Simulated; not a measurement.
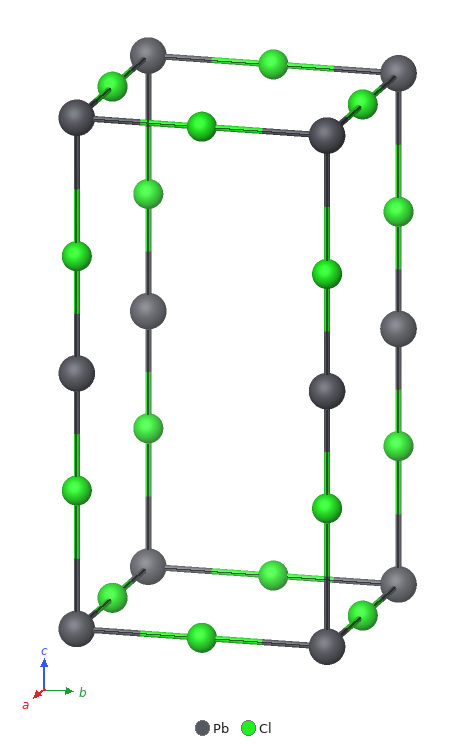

The crystal in a ball-and-stick representation, seen slightly off an axis. The lines enclose the conventional unit cell; boundary atoms appear with their images. Cell: a = 5.60 Å, b = 5.60 Å, c = 11.36 Å, α = 90.00°, β = 90.00°, γ = 90.00°.

It goes back to a structure type filled with these elements by a generator (whether the compound takes this form wasn't checked). Earlier steps of the study, as a rule a relaxation of our own, may have changed the cell and positions, so they can lie some per cent off the listed ones. It went into a calculation with the program.

What structure is drawn here?

The material is PbCl$_{2}$. Space group P4/mmm (No. 123), lattice primitive tetragonal. In the cell are 2 Pb, 4 Cl, which makes 2 formula units. The coordination shell of Cl holds two Pb in a nearly linear arrangement at about 2.6 to 3.1 Å. Pb takes two kinds of site: 1a with six Cl in a distorted octahedral arrangement at about 2.8 to 3.1 Å; 1b with two Cl in a linear arrangement at about 2.6 Å. The bonds build a three-dimensional framework.

Setup: DFT PBE, scalar-relativistic, plane waves, PAW; a cutoff energy of 420 eV, an 8×8×4 k-point grid, Gaussian smearing of 0.1 eV, no spin polarisation.

Is it conducting or gapped at this level?

No gap: in this calculation bands cross the Fermi level.

Give the Bader charge of each element.

Pb +1.09 to +1.33 e; Cl -0.63 to -0.58 e.

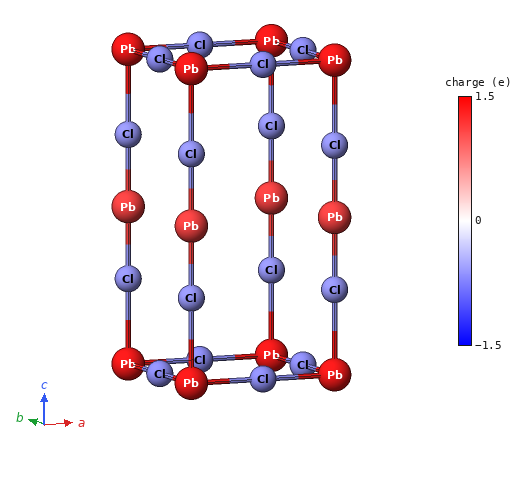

The atoms coloured by those charges. The run's cell of 6 atoms is drawn.

Is the structure relaxed at this level of theory?

Yes. All forces vanish to within 0.01 eV/Å. The pressure is 0.0 GPa, close to zero.

Run time: the PBE single point behind this (6 atoms in its input) took 5.6 min of wall time on one thread of Intel Xeon at 2.5 GHz (Skylake/Cascade Lake), with a peak memory of 1.3 GiB. The command was `dft run input.yaml --threads 1 --pin off --max-ram 2560MiB --backend cpu --events-out ev --progress --plain --runs-dir out`. The host was shared with other jobs. The program was a development build.
